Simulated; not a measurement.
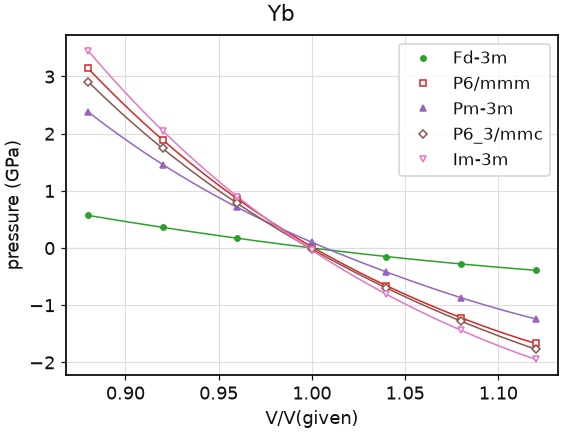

Calculation: plane-wave DFT, scalar-relativistic PAW made under PBE with cores redone for the functional, no dispersion; the given relaxed cell is scaled uniformly, energy at zero smearing counts from the unscaled cell, pressure at the given Fermi-Dirac smearing is positive in compression. Level: r2SCAN, no spin polarisation.

wave cutoff 500 eV; smearing width 0.1 eV.

Caption: Pressure against V/V(given), with one curve for each structure, for Yb.

Settings that differ: Fd-3m: k mesh 7×7×7; P6/mmm: k mesh 7×7×10; Pm-3m: k mesh 11×11×11; P6_3/mmc: k mesh 11×11×6; Im-3m: k mesh 12×12×12; V(given) differs: Fd-3m 79.77 Å³/atom, P6/mmm 34.56 Å³/atom, Pm-3m 35.69 Å³/atom, P6_3/mmc 35.13 Å³/atom, Im-3m 33.89 Å³/atom.

The fitted equilibrium volumes, smallest first, are Im-3m 33.59, P6/mmm 34.23, P6_3/mmc 34.88, Pm-3m 35.40, Fd-3m 80.29 Å³/atom. The fitted bulk moduli, smallest first, are Fd-3m 3.9, Pm-3m 13.3, P6_3/mmc 18.6, P6/mmm 19.5, Im-3m 22.1 GPa. For Fd-3m, the pressure falls from 0.57 GPa at V/V(given) 0.88 to −0.39 GPa at 1.12, and changes sign near 1.00. For P6/mmm, the pressure falls from 3.14 GPa at V/V(given) 0.88 to −1.67 GPa at 1.12, and changes sign near 1.00. For Pm-3m, the pressure falls from 2.38 GPa at V/V(given) 0.88 to −1.24 GPa at 1.12, and changes sign near 1.01.

One of the inputs:
```
crystal:
  lattice:
    - [3.2478930394, 0.0, 0.0]
    - [0.0, 3.2478930394, 0.0]
    - [0.0, 0.0, 3.2478930394]
  atoms:
    - { symbol: Yb, position: [0.0, 0.0, 0.0] }
hamiltonian:
  xc: r2scan
  pseudopotentials:
    kind: paw
    paw:
      Yb: "pseudopotentials/Yb.paw"
basis:
  ecutwfc: 500
  fft_grid_basis: typed
kpoints:
  mp_grid: { grid: [11, 11, 11], shift: [0, 0, 0] }
magnetization:
  spin_polarized: false
scf:
  occupations: { method: fermi_dirac, width: 0.1 }
  lower_state_search: "off"
output:
  stress: true
  write_density: true
  write_potential: true
  elf: true
  volumetric_format: npy
```

Run as:
```bash
dft run input.yaml --threads 1 --pin off --max-ram 3584MiB --backend cpu --events-out ev --progress --plain --runs-dir out
```

Time and hardware: 35 timed runs behind this (r2SCAN equation of state) needed 8.7 to 94 s of wall time each (median 40 s), on one thread of Intel Xeon Platinum 8259CL (Skylake/Cascade Lake). The hosts were shared, and the program was a development build.
